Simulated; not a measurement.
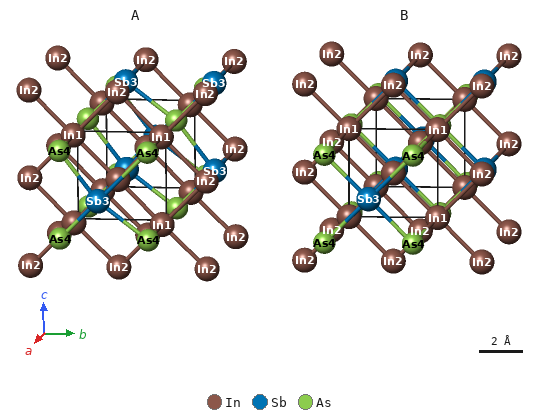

Two geometries of a crystal of In₂SbAs (a generated structure, set up in Amm2), drawn at one scale. One is the start of a relaxation, the other its converged end. Style: ball-and-stick. Shown: the cell of the calculation, slightly off an axis.

Method: DFT PBE, scalar-relativistic, plane waves, PAW. Settings: plane-wave cutoff 420 eV; k-point mesh 8 × 12 × 12; occupations gaussian; smearing width 0.1 eV; no spin polarisation; cell and atoms relaxed; force threshold 0.01 eV/Å; at most 80 steps.

> Which one is relaxed?

Structure A is the relaxed one. After 8 accepted moves (10 points after the start) the energy has fallen by 54.3 meV per atom. Largest force component: 0.26 eV/Å at the start, 0.00094 eV/Å at the end. Pressure: 0.70 GPa at the start and 0.00 GPa at the end. The line search rejected the trial step at point 3 of the run, counted from 0. At 1 point the geometry stayed and the basis and grid were re-selected for the new cell (energy shift of 0.3 meV per atom at most each time). As4 moves most relative to the cell: 0.49 Å along [0 1 1]. Largest moves by element: As 0.49 Å, In 0.30 Å, Sb 0.08 Å. The drawn cell changes as follows: a 5.699 → 6.067 Å (+6.5 %), b = c 4.294 → 4.274 Å (−0.5 %), α 87.2° → 88.2°; the volume changes by +5.5 %. Some distances before and after: Sb3–As4 3.110 → 2.659 Å, Sb3–As4 (another image) 3.110 → 3.477 Å, In2–Sb3 2.954 → 3.061 Å, In1–As4 2.954 → 3.034 Å. Among the angles between lasting bonds that change: In1–As4–In1 149.5° → 179.0°, As4–In1–As4 149.5° → 179.0°, In1–As4–Sb3 74.7° → 90.5°. The space group stays Amm2 (No. 38). Cost: 8.8 min on 1 thread of Intel(R) Xeon(R) 6975P-C (Granite Rapids), on a shared host, peak memory 0.91 GiB.
